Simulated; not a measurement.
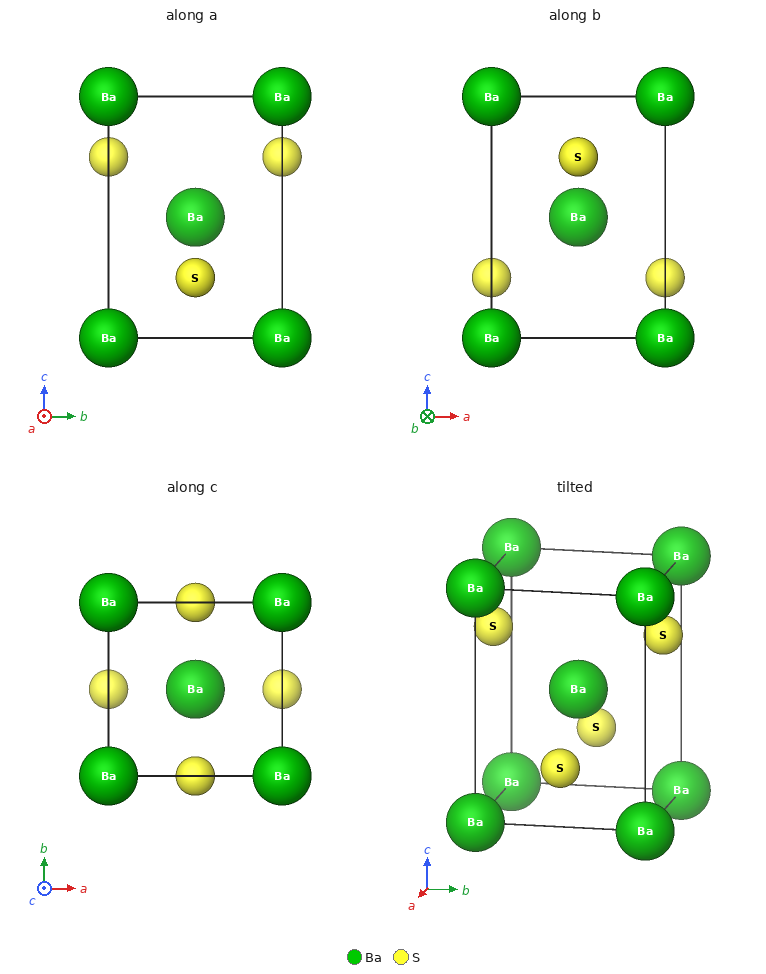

Spheres-only drawing of the structure, looking along the a axis, along the b axis, along the c axis and slightly off an axis. The parallelepiped is the conventional unit cell.

Lattice parameters: a = 4.977 Å, b = 4.977 Å, c = 6.923 Å, α = 90.00°, β = 90.00°, γ = 90.00°.

> Set out the cell and atoms as a table of Wyckoff sites.

Space group I-4m2 (No. 119).
| atom | site | x | y | z |
| --- | --- | --- | --- | --- |
| Ba | 2a | 0.0000 | 0.0000 | 0.0000 |
| S | 2c | 0.5000 | 0.0000 | 0.7500 |

The starting point was a structure type filled with these elements by a generator (whether the compound takes this form wasn't checked). The cell was then strained or its atoms displaced on purpose. The program was used for an electronic-structure calculation on it.

The PBE single point behind this (2 atoms in its input) took 1.6 s of wall time on 4 threads of Intel Xeon Platinum 8488C (Sapphire Rapids). The host was shared, and the program was a development build.
